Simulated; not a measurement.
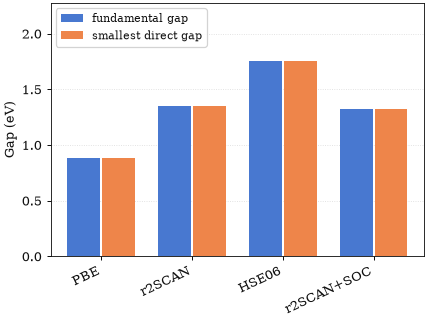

Gaps of GaP, space group F-43m, 2 atoms in the cell, zincblende type, hydrostatic strain +4.0%, at several levels of theory on one cell (plane waves and PAW; edges over the mesh and the special points).

**How does the gap depend on the level, and does its kind change?**

In rising order: PBE 0.88 eV, r2SCAN+SOC 1.33 eV, r2SCAN 1.35 eV and HSE06 1.75 eV. It is direct at every level.

Run times: 4 timed runs behind this took 0.9 to 26 s of wall time each, on 2 threads of AMD EPYC 7R13 (Zen 3), plus one NVIDIA H100 GPU for 2 of the runs. Shared hosts; development build.
